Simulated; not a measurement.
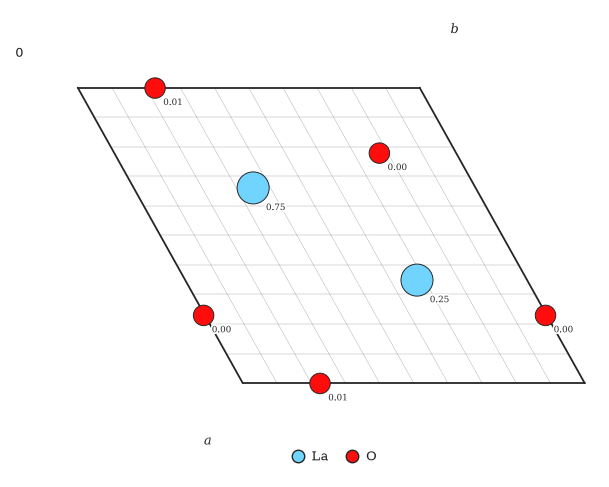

Plan of a unit cell projected along c (a down the page, b across); the numbers are heights as fractions of c, and atoms on the cell's edges are repeated. The grid marks tenths of a and b. Source: the input geometry of an electronic-structure calculation (not necessarily at equilibrium); the starting structure was generated, so it need not be a known form of this composition. The drawing is computed from the coordinates (standard cell, symmetry found to 0.002 Å).

a = 3.824 Å, b = 3.866 Å, c = 6.114 Å, α = 88.37°, β = 88.91°, γ = 60.80°.

> What does the cell contain?

2 La, 3 O: La2O3, Z = 1.

> Which space group?

P1 (No. 1), primitive triclinic.

> Give the fractional coordinates of all atoms, to two places.

| atom | x | y | z |
| --- | --- | --- | --- |
| La | 0.34 | 0.35 | 0.75 |
| La | 0.65 | 0.68 | 0.25 |
| O | 0.22 | 0.78 | 0.00 |
| O | 0.77 | 0.00 | 0.00 |
| O | 0.00 | 0.23 | 0.01 |
